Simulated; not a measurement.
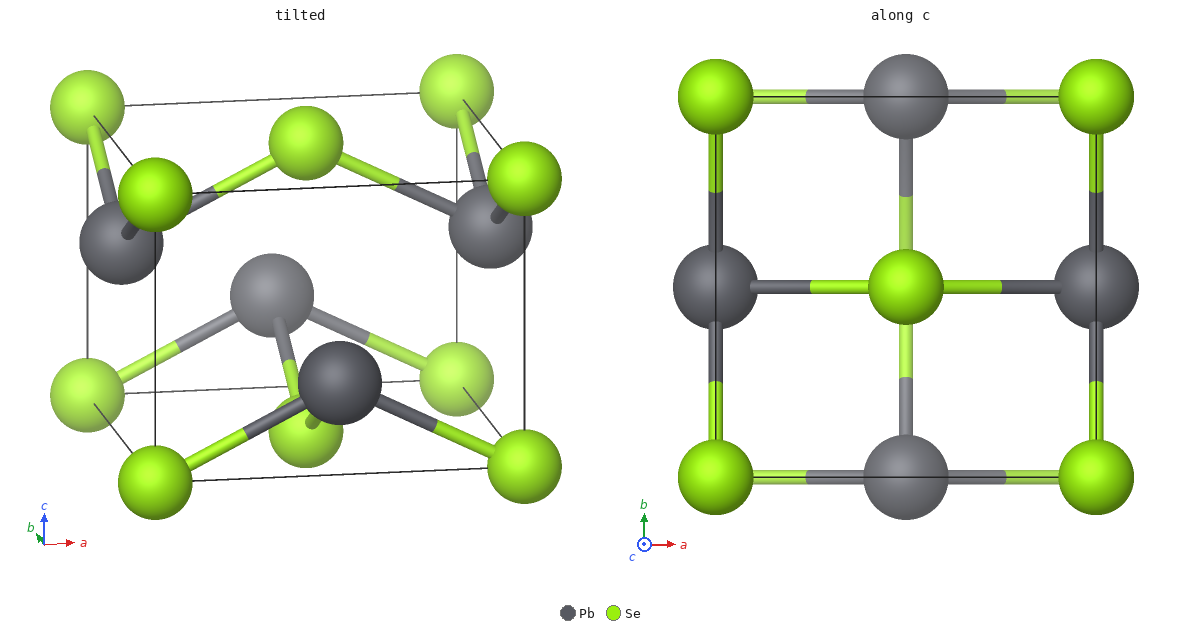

View slightly off an axis and along the c axis, drawn as a ball-and-stick model. The frame is the conventional unit cell; atoms at its boundary are shown with their periodic copies.

PbSe, space group P4/nmm (No. 129), a = 5.349 Å, b = 5.349 Å, c = 4.221 Å, α = 90.00°, β = 90.00°, γ = 90.00°. Origin of the cell: a structure type filled with these elements by a generator (whether the compound takes this form wasn't checked). Earlier steps of the study may have refined or changed the cell and positions. The program was used for an electronic-structure calculation on it.

This one geometry was computed with an electronic-structure code (DFT, plane waves, PAW) at six levels of theory: PBEsol, LDA, PBE, HSE06, PBE with spin-orbit coupling and r2SCAN.

Which level gives the highest pressure at this volume, and what does that say about its equilibrium volume?

Answer. Highest: PBE (0.0 GPa) and PBE with spin-orbit coupling (-0.1 GPa), which points to the largest equilibrium volume. Lowest, with the smallest volume: LDA (-4.0 GPa). Levels within 0.5 GPa of each other can't be told apart.

How does the band gap change with the level of theory?

Answer. PBE with spin-orbit coupling: a gap of 0.20 eV on the k-mesh; LDA: a gap of 0.32 eV on the k-mesh; PBEsol: a gap of 0.36 eV on the k-mesh; PBE: a gap of 0.43 eV, indirect; r2SCAN: a gap of 0.71 eV on the k-mesh; HSE06: a gap of 1.32 eV on the k-mesh.

Collect the results in a table.

Answer.
| level | cutoff (eV) | k-mesh of the run's cell | gap (eV) | pressure (GPa) |
| --- | --- | --- | --- | --- |
| PBEsol | 420 | 6×6×8 | 0.36 | -2.6 |
| LDA | 420 | 6×6×8 | 0.32 | -4.0 |
| PBE | 420 | 6×6×8 | 0.43 | 0.0 |
| HSE06 | 420 | 4×4×4 | 1.32 | -1.2 |
| PBE with spin-orbit coupling | 420 | 6×6×8 | 0.20 | -0.1 |
| r2SCAN | 500 | 6×6×8 | 0.71 | -1.1 |

Gaps are taken on the k-mesh, the band path or extra points of each run.

Wall time of the runs with 4 atoms in the input: PBEsol single point, 7.6 s; LDA single point, 7.9 s; r2SCAN single point, 19 s; PBE single point, 42 s; PBE single point with spin-orbit coupling, 68 s; HSE06 single point, 68 s. They ran on 2 threads of Arm Neoverse V2. Launch command: `dft run input.yaml --threads 2 --pin off --max-ram 2662MiB --backend cpu --events-out ev --progress --plain --runs-dir out`. The times give a sense of scale, and aren't a controlled comparison. The hosts were shared, and the program was a development build.
